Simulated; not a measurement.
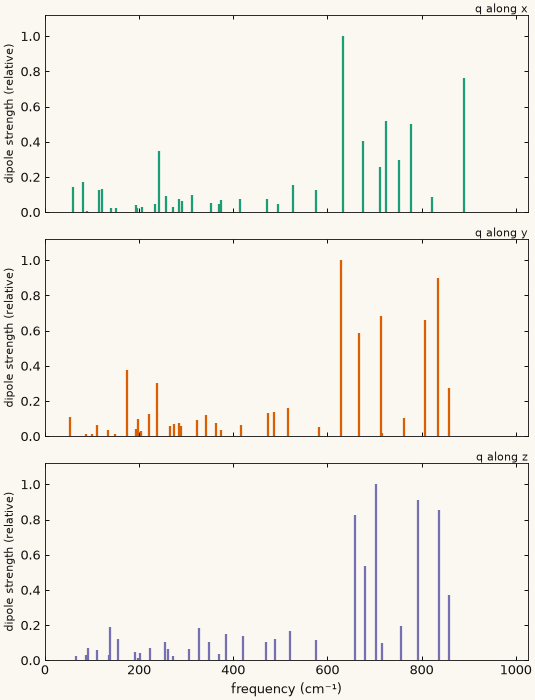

Plotted: polar optical modes, transverse and longitudinal, for each direction of approach to the zone centre. Each panel is scaled to its strongest line.

How it was computed, with an electronic-structure code: optical phonons of an insulator on the approach to the zone centre along x, y and z with the field of polar modes, imaginary frequencies are negative, field response on a mesh refined by the program; plane waves with PAW datasets. Level: PBE, no spin polarisation.

Question: For which of these solids was it computed?
A. AsO₂, P1 (No. 1), 16.0 Å³/atom
B. HfSi₃O₈, C2 (No. 5), 18.3 Å³/atom
C. Mg₂ZnO₃, I4/mmm (No. 139), 9.8 Å³/atom

Answer: A, AsO₂: strongest line at 632.8, highest clear line at 889.4 cm⁻¹. The others give: HfSi₃O₈, strongest line at 1146.8, highest clear line at 1172.4 cm⁻¹; Mg₂ZnO₃, strongest line at 306.6, highest clear line at 635.8 cm⁻¹.

Cost: 3 timed runs behind this (PBE phonon) took 14 to 34 min of wall time each, on 1 to 4 threads of AMD EPYC 7R43 (Zen 3) or Intel Xeon 6975P-C (Granite Rapids). The hosts were shared, and the program was a development build.
